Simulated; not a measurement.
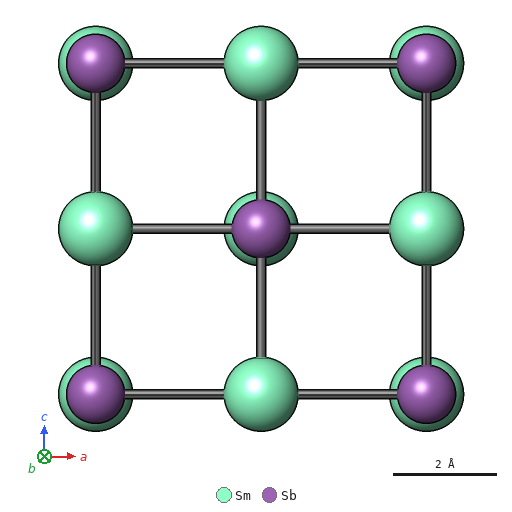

Crystal structure, ball-and-stick style, seen along the b axis. The conventional unit cell is outlined; an atom on or near a face, edge or corner is repeated at each equivalent position.

Cell parameters: a = 6.44 Å, b = 6.44 Å, c = 6.44 Å, α = 90.00°, β = 90.00°, γ = 90.00°.

The bonds drawn are Sb–Sm up to 4.06 Å (cut-off distances).

The composition is SmSb.

State the lattice type.

Face-centred cubic.

What surrounds each Sm atom?

Each Sm has six Sb in an octahedral arrangement at about 3.2 Å.

Describe the connectivity.

The bonds build a three-dimensional framework.

The cell started as a structure type known for this compound. Earlier steps of the study, as a rule a relaxation of our own, may have changed the cell and positions, so they can lie some per cent off the listed ones. It went into a calculation with the program.

The r2SCAN single point behind this (2 atoms in its input) needed 3.5 min (wall time) on 4 threads of Intel Xeon Platinum 8259CL (Skylake/Cascade Lake), with a peak memory of 5.2 GiB. The host was shared, so the time is rough. The program was a development build.
